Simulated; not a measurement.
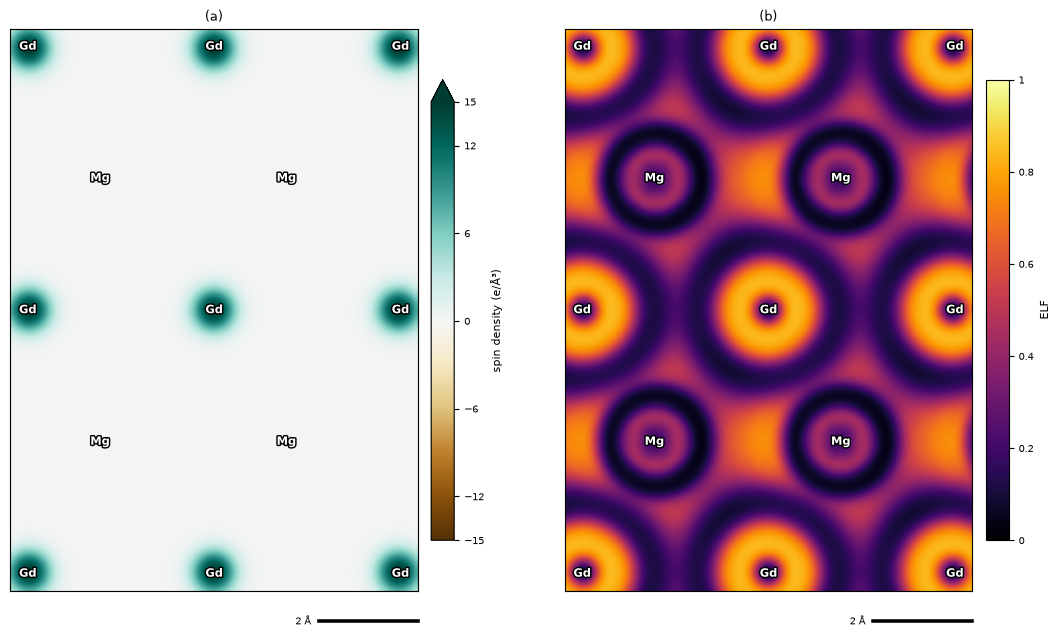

*GdMg. (a) spin density (up minus down); (b) ELF on the (11̄0) plane of the conventional cell.*

Space group P4mm; a generated structure, not necessarily the stable one; built by placing these elements on a known structure type; changed on purpose from its base cell (mode 4 frozen in at -0.373 Å, equal normal strain along x, y and z -0.0167); not relaxed (largest force 1.5 eV/Å); computed pressure about 4 GPa in this cell; spin-polarised.

All numbers below come from DFT PBE, scalar-relativistic, plane waves, PAW.

The density is the valence pseudo-density of a PAW calculation; it isn't the true density close to the nuclei.

Question: Describe what can be read from this map.

Answer: Atoms in the plane: Gd and Mg. Gd–Mg (3.04 Å): the ELF is about 0.15 at the midpoint: no shared electron pair shows on this line. The features right at Gd lie inside the PAW spheres, where the map follows smoothed inner orbitals and isn't to be read closely. The spin density sits on Gd: +7.2 μB in one cell of 2 atoms: parallel moments, as they must be, since the calculation's own cell holds one magnetic site. The cell of the calculation (2 atoms) carries 7.6 μB of net spin moment.

Time and hardware: the PBE single point behind this (2 atoms in its input) took 36 s on 4 threads of Intel Xeon at 2.5 GHz (Skylake/Cascade Lake), with a peak memory of 0.76 GiB. Launch command: `dft run input.yaml --threads 4 --pin off --max-ram 10240MiB --backend cpu --events-out ev --progress --plain --runs-dir out`. The host was shared, and the program was a development build.
